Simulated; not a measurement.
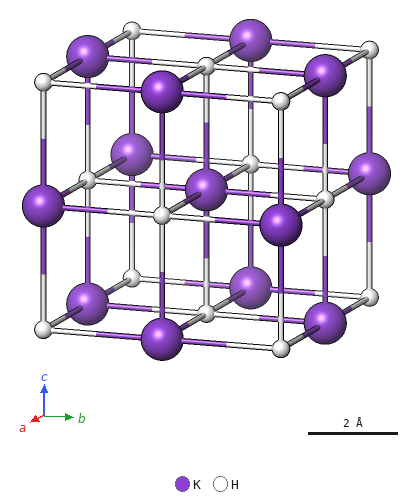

Normal modes of a crystal of KH (a generated structure), at the zone centre. A ball-and-stick model of the conventional cell (4 times the calculation's cell), seen slightly off an axis. Lengths and directions refer to the drawn axes.

All numbers below come from DFT PBE, scalar-relativistic, plane waves, PAW.

Input file:
```yaml
crystal:
  lattice:
    - [0.0, 2.8492977741, 2.8492977741]
    - [2.8492977741, 0.0, 2.8492977741]
    - [2.8492977741, 2.8492977741, 0.0]
  atoms:
    - { symbol: K, position: [0.5, 0.5, 0.5] }
    - { symbol: H, position: [0.0, 0.0, 0.0] }
basis:
  ecutwfc: 420
kpoints:
  mp_grid: { grid: [8, 8, 8] }
hamiltonian:
  xc: pbe
scf:
  occupations: { method: fixed }
output:
  eigenvalues: true
phonons:
  method: dfpt
  dielectric: true
  rigid_motions: translations
  eigenvectors: true
  qmesh: [4, 4, 4]
  temperatures: { t_max: 1000, t_step: 100 }
  qpath:
    path:
      - [[0.0, 0.0, 0.0], [0.5, 0.0, 0.5], [0.625, 0.25, 0.625]]
      - [[0.375, 0.375, 0.75], [0.0, 0.0, 0.0], [0.5, 0.5, 0.5], [0.5, 0.25, 0.75], [0.5, 0.0, 0.5]]
    npoints: 8
```

Run as
```bash
dft run input.yaml --threads 1 --pin off --max-ram 2560MiB --backend cpu --events-out ev --progress --plain --runs-dir out
```

Frequencies are those without the non-analytic (LO–TO) term.

Q: Which optical modes does it have, at what frequencies, and is it stable there?

A: The calculation's cell holds 2 atoms, so there are 3 optical modes, in 1 level. The optical modes span T₁u. No level is unstable.

| level | symmetry | frequency (cm⁻¹) | activity |
| --- | --- | --- | --- |
| 1 | T₁u | 434 | infrared-active |

The displacement patterns (one member of each degenerate set):

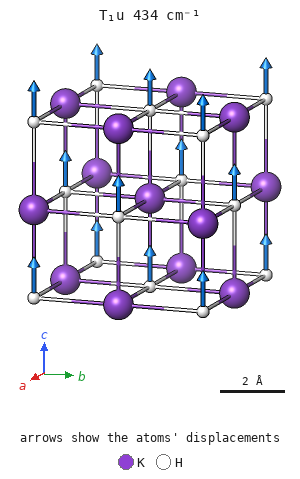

The PBE phonon run behind this took 2.8 min (wall time) on one thread of Arm Neoverse V1, with a peak memory of 0.74 GiB. The host was shared, so the time is rough. The program was a development build.
